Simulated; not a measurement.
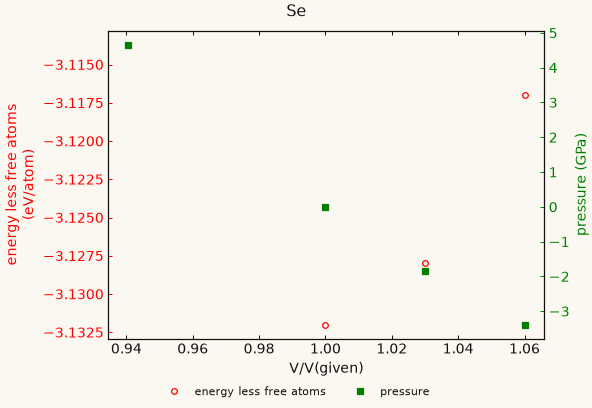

Plotted: energy less free atoms and pressure against V/V(given) for Se, space group P6_3/mmc (No. 194).

Structure:
```
Se
1.0
     3.68380    0.00000    0.00000
    -1.84190    3.19026    0.00000
     0.00000    0.00000    3.81281
Se
2
Direct
  0.33333 0.66667 0.25000
  0.66667 0.33333 0.75000
```

Calculation: periodic Kohn-Sham DFT of a crystal at fixed atoms, scaled to the stated factor times the given cell; pressure positive in compression, energy less spherical unpolarised free atoms. Level: PBE.

- method: all-electron LAPW
- relativity: scalar
- k mesh: 19×19×10
- occupations: Fermi–Dirac
- smearing width: 0.03 eV
- basis error target: 0.5 (meV/atom)
- nucleus: Gaussian

V(given) is 22.40 Å³/atom.

The point at V/V(given) 0.970 is left out of the plot. What does the calculation give there?

```tsv
V/V(given)	energy less free atoms (eV/atom)	pressure (GPa)
0.970	-3.1276	2.157
```

Note: the atomic fractions, and in a volume scan the shape, are frozen while scaling, which makes layered, chain and framework solids too stiff.

Timing: 5 timed runs behind this (inputs of 2 atoms) took 48 to 62 s of wall time each (median 58 s), on one thread of Intel Xeon Platinum 8259CL (Skylake/Cascade Lake). Launch command: `dft run input.yaml --threads 1 --pin off --max-ram 2048MiB --backend cpu --events-out ev --progress --plain --runs-dir out`. The hosts were shared, and the program was a development build.
